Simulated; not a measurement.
## Single-point calculation of SnSe

- system: SnSe (Pm-3m, 2 atoms in the cell)
- method: DFT, PBEsol, plane waves, PAW, no spin polarisation

The structure was built on a prototype by a generator. The geometry comes from this level: r2SCAN. It belongs to a series of runs on one base structure; here: scf.occupations = fixed.

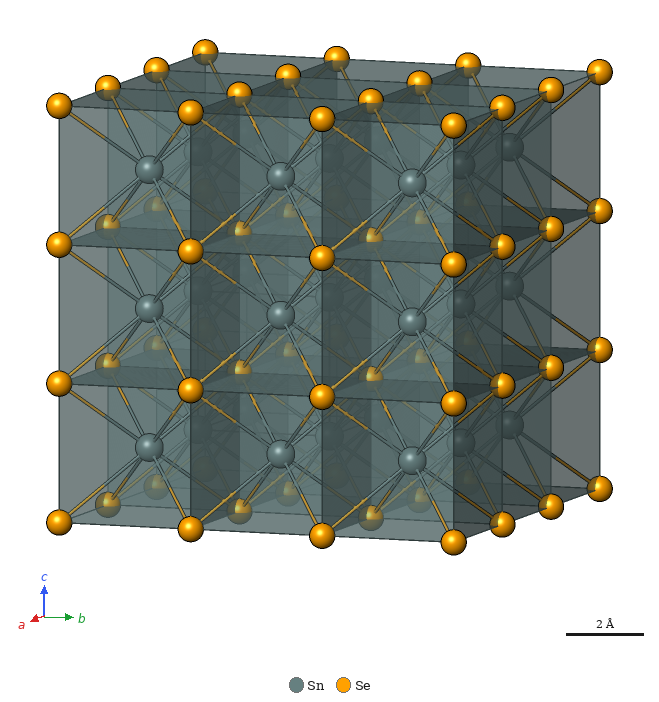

**Figure 1.** The structure as given in the input (polyhedral view of the cell of the calculation, repeated 2 × 2 × 2, seen slightly off an axis; polyhedra are completed across the faces of the cell).

The input:
```yaml
crystal:
  lattice:
    - [3.6653564515, 0.0, 0.0]
    - [0.0, 3.6653564515, 0.0]
    - [0.0, 0.0, 3.6653564515]
  atoms:
    - { symbol: Sn, position: [0.0, 0.0, 0.0] }
    - { symbol: Se, position: [0.5, 0.5, 0.5] }
kpoints:
  mp_grid: { grid: [6, 6, 6] }
hamiltonian:
  xc: pbesol
scf:
  occupations: { method: fixed }
  n_extra_bands: 4
output:
  forces: true
  stress: true
  eigenvalues: true
```

Launch command:
```bash
dft run input.yaml --threads 4 --pin off --max-ram 3686MiB --backend cpu --events-out ev --progress --plain --runs-dir out
```

Output:
```
scf.n_extra_bands = 4 over 15 filled bands (N_el = 30.0): the run solves 19 bands
Engine: dft, x86_64-unknown-linux-gnu
Pseudopotentials: kind: paw
Pseudopotential: Sn, paw, valence charge 14, recommended cutoff 420 eV (normal), Sn.paw
Pseudopotential: Se, paw, valence charge 16, recommended cutoff 420 eV (normal), Se.paw
Functional definition: PBEsol
  exchange = pbesol_x
  correlation = pbesol_c
Crystal: 2 atoms, lattice volume = 49.243 Å³
Basis set: ecut = 420 eV, 949 PW (Γ), exchange–correlation on 50×50×50 points (8 copies of the dense FFT grid, shifted against one another)
Bands: 19, of which v1, the nominal top of the filled ones, is band 15 counted from 1 (14 counted from 0)
Symmetry: 48 space group operations
Space group: Pm-3m (ITA 221), of the structure as read, at distance tolerance 3.7e-5 Å
k-points: 20 of 216
Non-local potential: Sn, projectors of the file, l = 0: 2, l = 1: 2, l = 2: 2, l = 3: 2
Non-local potential: Se, projectors of the file, l = 0: 2, l = 1: 2, l = 2: 3, l = 3: 1
PAW form: soft (Blöchl's): semilocal exchange-correlation on the pseudo side does not see the compensation charge
PAW frozen core: Sn, regenerated for the run's functional, and the local potential with it (the file was generated under x = pbe(κ = 0.804, μ = 0.2195149727645171), c = pbe(β = 0.06672455060314922))
PAW frozen core: Se, regenerated for the run's functional, and the local potential with it (the file was generated under x = pbe(κ = 0.804, μ = 0.2195149727645171), c = pbe(β = 0.06672455060314922))
PAW one-centre angular grid: Sn, 590 points (default); XC on 64 Gauss nodes
PAW one-centre angular grid: Se, 590 points (default); XC on 64 Gauss nodes
Initial density: superposition of atomic densities (neutral atoms: chi_scale 0, normalization atom), corrected by the library's trained network
Initial wavefunctions: pseudopotential atomic-orbital guess
Functional: x = pbesol(κ = 0.804, μ = 0.12345679012345678), c = pbesol(β = 0.046)
SCF iter   1: F=—  HF=-11374.294657 eV  |F-HF|=—  |Δ(HF+E_count)|=         —  Δρ=3.67e-3  dr2=8.29e-3  ethr=1.77e-3  ⟨swp⟩=4.8  Hψ=1544  notcnv=0  defer=29
preconditioner: auto → Resta (q_TF=auto, 2.512 Å⁻¹)  ε∞=2.8  [insulator: Δε(μ)=0.074 eV  Ē_g=17.441 eV  n_scr=18 (ndim 8)  ℏωp=23.7 eV  f_vac=0.000  ε∞_Penn≈2.8]
SCF iter   2: F=—  HF=-11374.291494 eV  |F-HF|=—  |Δ(HF+E_count)|=   3.16e-3  Δρ=1.23e-3  dr2=4.96e-4  ethr=2.76e-5  ⟨swp⟩=2.0  Hψ=642  notcnv=0  defer=35
SCF iter   3: F=—  HF=-11374.291368 eV  |F-HF|=—  |Δ(HF+E_count)|=   1.27e-4  Δρ=3.90e-4  dr2=5.07e-5  ethr=1.65e-6  ⟨swp⟩=2.0  Hψ=725  notcnv=0  defer=35
SCF iter   4: F=—  HF=-11374.291383 eV  |F-HF|=—  |Δ(HF+E_count)|=   1.47e-5  Δρ=1.68e-4  dr2=8.58e-6  ethr=1.69e-7  ⟨swp⟩=2.3  Hψ=555  notcnv=0  defer=14
SCF iter   5: F=—  HF=-11374.291385 eV  |F-HF|=—  |Δ(HF+E_count)|=   2.93e-6  Δρ=1.79e-5  dr2=1.41e-7  ethr=2.86e-8  ⟨swp⟩=2.0  Hψ=429  notcnv=0  defer=21
SCF iter   6: F=-11374.291386 eV  HF=-11374.291386 eV  |F-HF|=9.30e-9  |Δ(HF+E_count)|=   5.25e-8  Δρ=4.20e-6  dr2=6.18e-9  ethr=3.33e-10  ⟨swp⟩=7.5  Hψ=1867  notcnv=0
SCF 1 converged in 6 iterations: F = -11374.291386 eV  dr2 = 6.18e-9
  greatest PAW one-centre occupation: 1.000 electrons in one spin orbital (limit 2), on the Se atom at site 1 (counted from 0), in its partial waves of l = 2
SCF converged after 6 iterations
Free energy (F): -11374.291386 eV
Harris-Foulkes:  -11374.291386 eV  (|F-HF|=9.30e-9)
Internal energy: -11374.291386 eV  (E = F + TS)
E sigma→0 (E₀):  -11374.291386 eV
Fermi energy:    10.506632 eV
--- Per-component energies (eV) ---
  E_band       = -435.879680
  E_kinetic    = 303.920868
  E_local      = -3046.903243  (includes V_loc(G=0)·N_el)
  E_nonlocal   = -623.922267
  E_hartree    = 1628.552564
  E_xc         = -483.668497
  E_vxc        = -195.953625  (∫ρ·V_xc dr)
  E_paw        = -5928.738137  (= ΣΔE_a)
  E_vpaw       = -130.121747  (= ΣTr[D̂ρ^β])
  E_aug_tail   = -0.000568  (compensation charges beyond the density's cutoff)
  E_ewald      = -3224.825396
  E_core_change = 1.293290  (= ΣΔE_core)
  E_smearing   = -0.000000  (= −TS)
  E_closure    = -0.000000  (closes the sum)
  Σ components = -11374.291386   (vs F -11374.291386, Δ=0.00e0)
--- Forces (eV/Å), atoms counted from 1 ---
  atom   1  Sn    -0.00000000     0.00000000    -0.00000000
  atom   2  Se     0.00000000    -0.00000000    -0.00000000
  max |Σ_I F_I| component: 6.25e-31 eV/Å
--- Stress (GPa, compression-positive) ---
       -0.462281      -0.000000       0.000000
       -0.000000      -0.462281       0.000000
        0.000000       0.000000      -0.462281
  P = ⅓ Tr σ = -0.4623 GPa (-4.623 kbar)
--- Band table (eV; the first three rows and the last of 20) ---
  k-point 0: bands = ["-37.0126", "-37.0126", "-37.0126", "-37.0124", "-37.0124", "-11.5063", "-11.5063", "-11.4272", "-11.4272", "-11.4272", "-3.5965", "4.3103", "8.2515", "8.2515", "8.2515", "14.3939", "14.3939", "16.1620", "16.1620"]
  k-point 1: bands = ["-37.0126", "-37.0126", "-37.0125", "-37.0124", "-37.0122", "-11.5056", "-11.4908", "-11.4323", "-11.4323", "-11.4267", "-3.3909", "3.6513", "8.2793", "8.4989", "8.4989", "14.2506", "14.6638", "15.4248", "15.4248"]
  k-point 2: bands = ["-37.0127", "-37.0127", "-37.0125", "-37.0124", "-37.0117", "-11.5041", "-11.4598", "-11.4425", "-11.4425", "-11.4258", "-2.8810", "2.3242", "8.8767", "9.1320", "9.1320", "12.1910", "13.9446", "13.9446", "15.4622"]
  k-point 19: bands = ["-37.0130", "-37.0130", "-37.0130", "-37.0110", "-37.0110", "-11.4702", "-11.4702", "-11.4702", "-11.4072", "-11.4072", "-1.4181", "5.4944", "7.1193", "7.1193", "7.1193", "8.8914", "8.8914", "8.8914", "24.0999"]
```

Results in brief:

- outcome: converged
- space group (tolerance 0.01 Å): Pm-3m (221)
- electrons treated: 30
- free energy: −11374.2914 eV
- Fermi energy: 10.507 eV
- band gap: none (metallic)
- pressure: −0.46 GPa
- largest force (length of the vector): under 0.001 eV/Å
- hardware: 4 threads of an x86-64 CPU, shared host
- wall time: 1.9 s (CPU time 3.9 s)
- peak memory: 0.35 GiB

Remarks:

Settings noted for this run: scf.occupations = fixed. Warnings of the run: filled and empty bands overlap.
